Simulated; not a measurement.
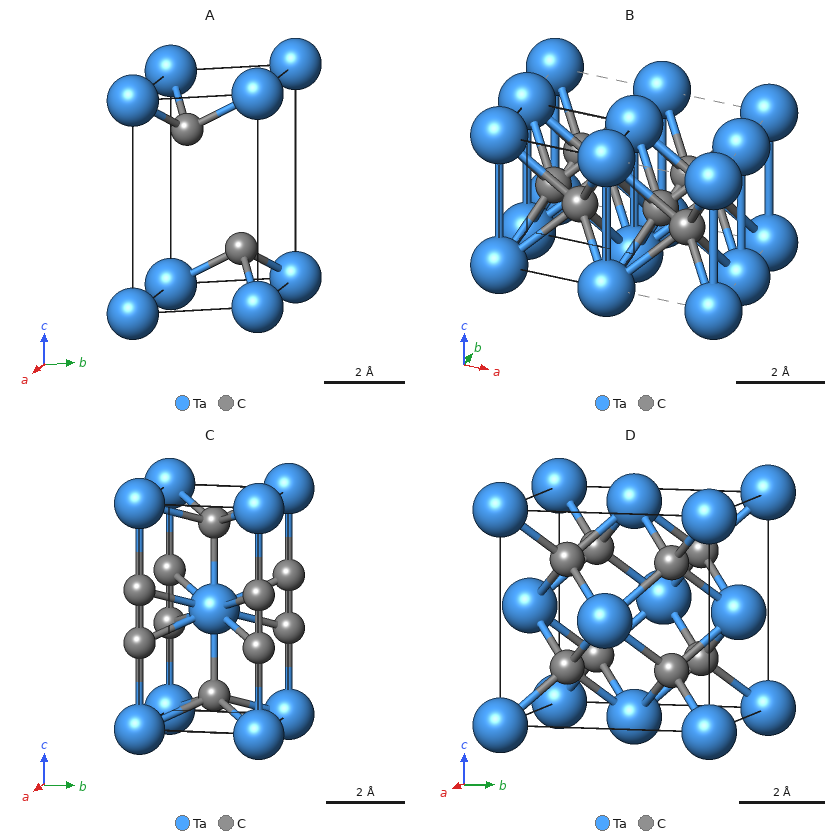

Four structures of TaC2, each relaxed to rest (conventional cells in solid outline, small ones repeated, each panel with its own scale). Method: DFT PBE, scalar-relativistic, plane waves, PAW, without spin polarisation.

Question: Give the type and space group of each panel.

Answer: A: 3 atoms a cell on a primitive hexagonal lattice, P-3m1; B: AlB₂ type, P6/mmm; C: 6 atoms a cell on a body-centred tetragonal lattice, I4/mmm; D: fluorite (CaF₂ type), Fm-3m.

Question: Which of these is lowest in energy, and how far above it do the others lie?

Answer: C, then D (+827 meV/atom), B (+855 meV/atom) and A (+1075 meV/atom), energies at zero smearing.

Question: Collect the results in a table.

Answer:
| panel | structure | E − E(lowest) (meV/atom) | volume (Å³/atom) | gap (eV) |
| --- | --- | --- | --- | --- |
| C | I4/mmm | 0 | 9.9 | metal |
| D | Fm-3m | 827 | 11.4 | metal |
| B | P6/mmm | 855 | 9.2 | metal |
| A | P-3m1 | 1075 | 16.7 | metal |

Some of these may be structure types tried for this composition rather than known phases, and the most stable form need not be among them. Gaps are taken on the k-mesh, the band path or extra points of each run.

Wall time of the runs with 3 atoms in the input: PBE single point (2 runs), 34 to 55 s each; PBE cell relaxation (2 runs), 36 to 96 s each. They ran on one thread of Intel Xeon Platinum 8488C (Sapphire Rapids). Each time covers all that its run computed. The hosts were shared with other jobs. The program was a development build.
